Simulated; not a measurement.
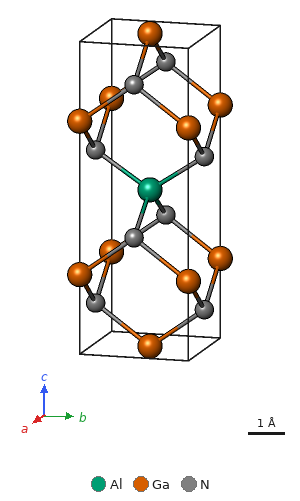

Normal modes of a crystal of AlGa3N4 (a generated structure), space group P-4m2 (No. 115), at the zone centre. Style: ball-and-stick. Shown: the cell of the calculation, slightly off an axis.

Computed with DFT PBE, scalar-relativistic, plane waves, PAW.

Input
```yaml
crystal:
  lattice:
    - [3.1927503386, 0.0, 0.0]
    - [0.0, 3.1927503386, 0.0]
    - [0.0, 0.0, 9.0082970782]
  atoms:
    - { symbol: Al, position: [0.5, 0.5, 0.5] }
    - { symbol: Ga, position: [0.0, 0.0, 0.7454788906] }
    - { symbol: Ga, position: [0.0, 0.0, 0.2545211094] }
    - { symbol: Ga, position: [0.5, 0.5, 0.0] }
    - { symbol: "N", position: [0.5, 0.0, 0.616993343] }
    - { symbol: "N", position: [0.0, 0.5, 0.383006657] }
    - { symbol: "N", position: [0.5, 0.0, 0.1271170335] }
    - { symbol: "N", position: [0.0, 0.5, 0.8728829665] }
basis:
  ecutwfc: 420
kpoints:
  mp_grid: { grid: [8, 8, 4] }
hamiltonian:
  xc: pbe
scf:
  occupations: { method: fixed }
output:
  eigenvalues: true
phonons:
  method: dfpt
  dielectric: true
  rigid_motions: translations
  eigenvectors: true
  qmesh: [2, 2, 1]
  temperatures: { t_max: 1000, t_step: 100 }
  qpath:
    path:
      - [[0.0, 0.0, 0.0], [0.0, 0.5, 0.0], [0.5, 0.5, 0.0], [0.0, 0.0, 0.0], [0.0, 0.0, 0.5], [0.0, 0.5, 0.5], [0.5, 0.5, 0.5], [0.0, 0.0, 0.5]]
      - [[0.0, 0.5, 0.0], [0.0, 0.5, 0.5]]
      - [[0.5, 0.5, 0.0], [0.5, 0.5, 0.5]]
    npoints: 8
```

Launched with:
```bash
dft run input.yaml --threads 1 --pin off --max-ram 2560MiB --backend cpu --events-out ev --progress --plain --runs-dir out
```

Frequencies are those without the non-analytic (LO–TO) term.

Give the spectrum at this point.

The calculation's cell holds 8 atoms, so there are 21 optical modes, in 14 levels. The optical modes span 7E + 3A₁ + 4B₂. No level is unstable.

```csv
level,symmetry,frequency (cm⁻¹),activity
1,E,147,infrared- and Raman-active
2,E,161,infrared- and Raman-active
3,A₁,223,Raman-active
4,E,242,infrared- and Raman-active
5,B₂,261,infrared- and Raman-active
6,B₂,399,infrared- and Raman-active
7,E,530,infrared- and Raman-active
8,B₂,549,infrared- and Raman-active
9,E,553,infrared- and Raman-active
10,E,574,infrared- and Raman-active
11,E,640,infrared- and Raman-active
12,A₁,659,Raman-active
13,A₁,691,Raman-active
14,B₂,733,infrared- and Raman-active
```

The modes drawn as arrows (one member of each degenerate set), 6 of the levels:

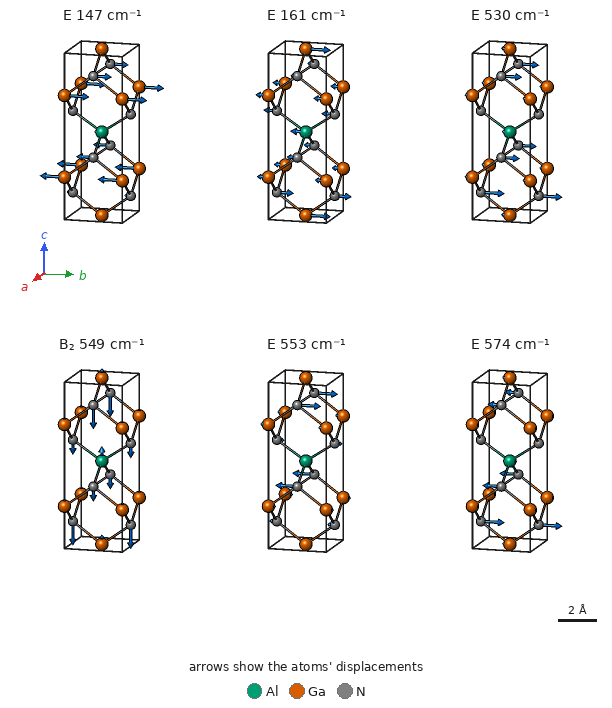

Run time: a run of the PBE phonon calculation behind this took 40 min of wall time on one thread of Intel Xeon Platinum 8259CL (Skylake/Cascade Lake), with a peak memory of 2 GiB. The host was shared, and the program was a development build.
